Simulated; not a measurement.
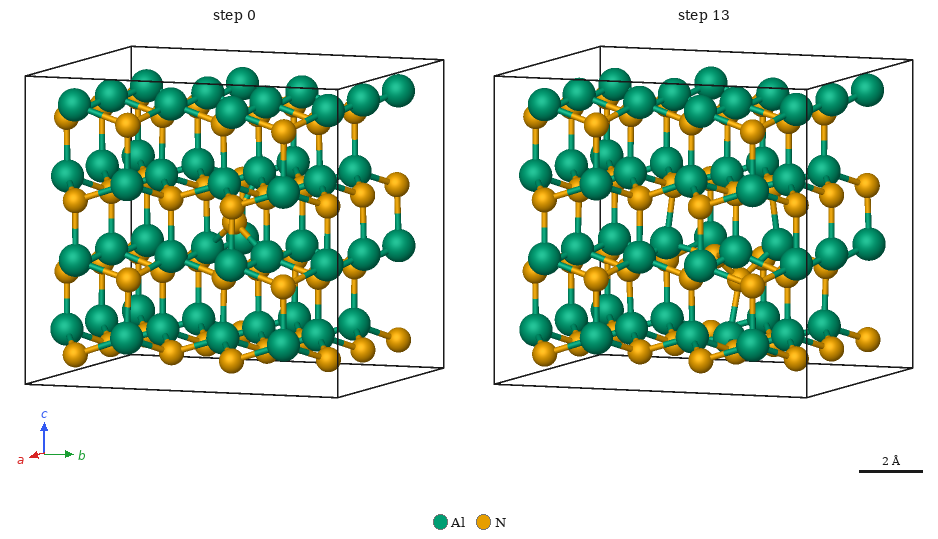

The structure of a defect cell of composition Al₄₈N₄₉ (cell charge +1) before (left) and after (right) a relaxation, at one scale.

Style: ball-and-stick. Shown: the cell of the calculation (origin shifted), slightly off an axis.

Method: DFT, PBEsol, PAW, plane waves. Set-up: plane-wave cutoff 420 eV; k-point mesh 1 × 1 × 1; mesh shifted by (0.25, 0.25, 0.25); collinear spin; atoms relaxed in a fixed cell; force threshold 0.03 eV/Å; at most 80 steps.

### What changed between the two?

An N atom moves most: 1.24 Å roughly along [−1 1 −3]. Largest moves by element: N 1.24 Å, Al 0.36 Å. The lattice vectors keep their values. Among the contacts that change: N–N 1.788 → 2.759 Å, N–N 1.806 → 2.734 Å, Al–N 1.836 → 2.712 Å, Al–N 1.851 → 2.646 Å. New near contacts form: N–N (1.85 → 1.28 Å). Near contacts open: Al–N (1.84 → 2.71 Å), Al–N (1.85 → 2.65 Å), Al–N (1.89 → 2.59 Å). Among the angles between lasting bonds that change: N–Al–N 154.2° → 114.8°, N–Al–N 56.8° → 94.7°, N–Al–N 152.6° → 116.4°. The energy falls by 4.939 eV per cell of the calculation in 13 geometry steps. The largest force component goes from 3.9 to 0.028 eV/Å. The program noted that the starting moments weren't kept. The run may lie on a higher electronic state than the lowest, so the end point isn't shown to be the ground-state structure. The run took 14 s on 1 × NVIDIA GB200 with 8 threads of Arm Neoverse-V2, peak memory 2 GiB.

Limits of the set-up: the cell is charged, on a uniform background, and energies carry no finite-size correction.
